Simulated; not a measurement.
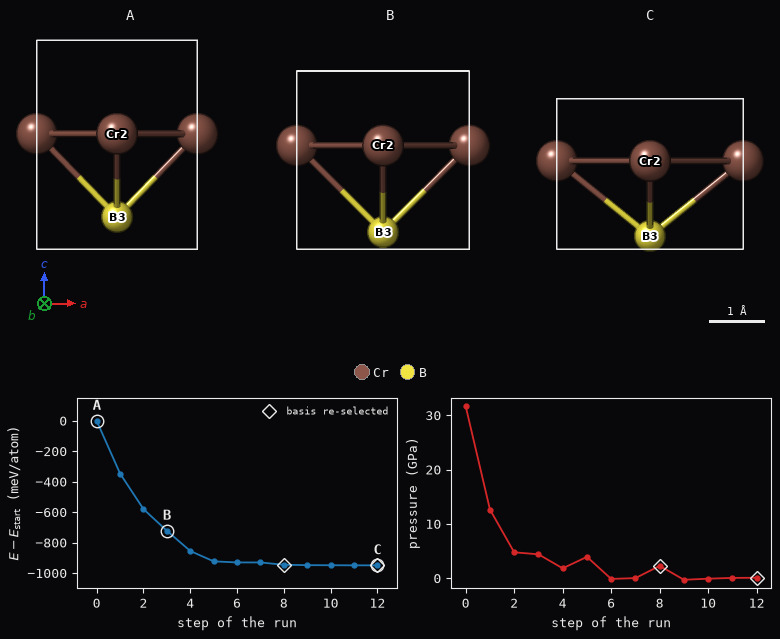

Frames of a relaxation of solid Cr2B (a generated structure, set up in P4mm) (coarse preliminary run), marked on the history of the run. Style: ball-and-stick. Shown: the cell of the calculation, along the b axis.

These are results of DFT PBE, scalar-relativistic, plane waves, PAW, not measurements. Settings: plane-wave cutoff 420 eV; k-point mesh 6 × 6 × 4; occupations gaussian; smearing width 0.1 eV; collinear spin; cell and atoms relaxed; force threshold 0.04 eV/Å; at most 70 steps.

Q: Describe the path.

A: After 10 accepted moves (12 points after the start) the energy has fallen by 949 meV per atom. Largest force component: 2.8 eV/Å at the start, 0.0019 eV/Å at the end. Pressure: 31.65 GPa at the start and 0.11 GPa at the end. The SCF was repeated twice at an unchanged geometry on a basis and grid sized afresh for the cell, which shifted the energy by 15.4 meV per atom at most. The largest move relative to the cell is that of the B atom, 0.19 Å along −c. Largest moves by element: B 0.19 Å, Cr 0.09 Å. The volume changes by −3.0 %, with a = b 2.932 → 3.402 Å (+16.0 %), c 3.811 → 2.747 Å (−27.9 %). Some distances before and after: Cr–Cr 3.811 → 2.747 Å, B–Cr 2.722 → 2.186 Å, Cr–Cr 2.073 → 2.406 Å, B–Cr 2.111 → 2.187 Å. The space group (tolerance 0.01 Å) goes from P4mm (No. 99) to P4/mmm (No. 123). The program noted that the starting moments weren't kept. From step 0 to 3: the B atom moves most (0.19 Å), volume −1.5 %, energy −722 meV per atom. From step 3 to 12: the B atom moves most (0.02 Å), volume −1.5 %, energy −227 meV per atom.

```csv
step,"E − E(0), meV/atom","largest force component, eV/Å","pressure, GPa","volume, Å³/atom",note
0,0.00,2.8002,31.65,10.923,
1,-345.99,2.2969,12.66,11.138,
2,-579.42,1.3037,4.79,11.005,
3,-721.65,0.4981,4.42,10.762,
4,-854.33,0.4333,1.84,10.646,
5,-922.40,0.1979,3.96,10.394,
6,-929.45,0.0056,-0.11,10.522,
7,-929.51,0.0003,0.05,10.512,
8,-944.95,0.0003,2.30,10.512,"same geometry, new basis"
9,-947.31,0.0115,-0.27,10.623,
10,-947.84,0.0055,-0.06,10.611,
11,-948.43,0.0019,0.08,10.600,
12,-948.59,0.0019,0.11,10.600,"same geometry, new basis"
```

Limits of the set-up: the k-point mesh is coarse for a cell with partly filled bands.

Time and hardware: the PBE cell relaxation behind this (3 atoms in its input) took 1.9 min on one thread of Intel Xeon at 2.7 GHz, with a peak memory of 0.36 GiB. The command was `dft run input.yaml --threads 1 --pin off --max-ram 2560MiB --backend cpu --events-out ev --progress --plain --runs-dir out`. The host was shared, and the program was a development build.
